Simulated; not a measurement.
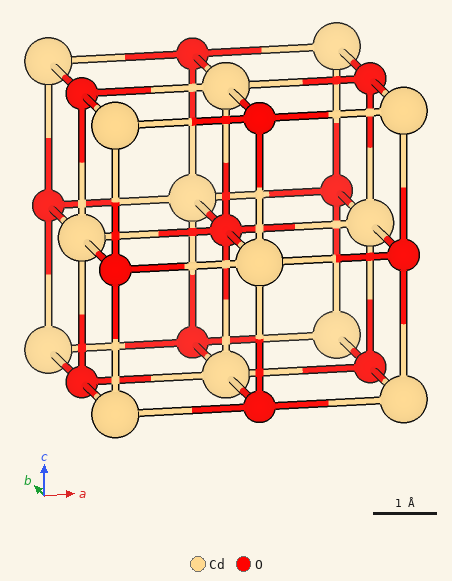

Lattice vibrations of crystalline CdO (a generated structure), at the zone centre. The picture is a ball-and-stick view of the conventional cell (4 times the calculation's cell), seen slightly off an axis. Lengths and directions refer to the drawn axes.

Computed with DFT PBE, scalar-relativistic, plane waves, PAW.

The input:
```yaml
crystal:
  lattice:
    - [0.0, 2.3842777431, 2.3842777431]
    - [2.3842777431, 0.0, 2.3842777431]
    - [2.3842777431, 2.3842777431, 0.0]
  atoms:
    - { symbol: Cd, position: [0.0, 0.0, 0.0] }
    - { symbol: O, position: [0.5, 0.5, 0.5] }
basis:
  ecutwfc: 420
kpoints:
  mp_grid: { grid: [20, 20, 20] }
hamiltonian:
  xc: pbe
scf:
  occupations: { method: fermi_dirac, width: 0.15 }
output:
  eigenvalues: true
phonons:
  method: dfpt
  eigenvectors: true
```

Run as
```bash
dft run input.yaml --threads 1 --pin off --max-ram 2560MiB --backend cpu --events-out ev --progress --plain --runs-dir out
```

The frequencies depend somewhat on the k-mesh and the smearing.

Question: List the optical modes.

Answer: The calculation's cell holds 2 atoms, so there are 3 optical modes, in 1 level. The optical modes span T₁u. No level is unstable.

```json
{"level": "1", "symmetry": "T₁u", "frequency (cm⁻¹)": "228", "activity": "infrared-active"}
```

In this calculation the crystal has no gap, so free carriers would screen its infrared response.

The displacement patterns (one member of each degenerate set):

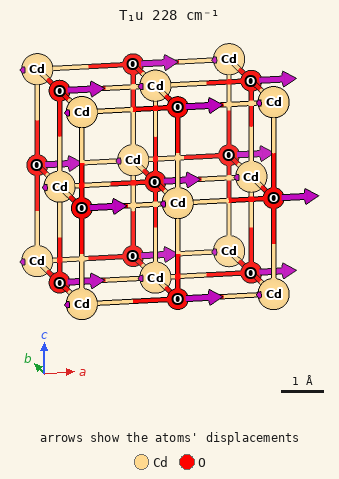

Timing: the PBE phonon run behind this took 83 s of wall time on one thread of Intel Xeon Platinum 8259CL (Skylake/Cascade Lake), with a peak memory of 1 GiB. The host was shared, and the program was a development build.
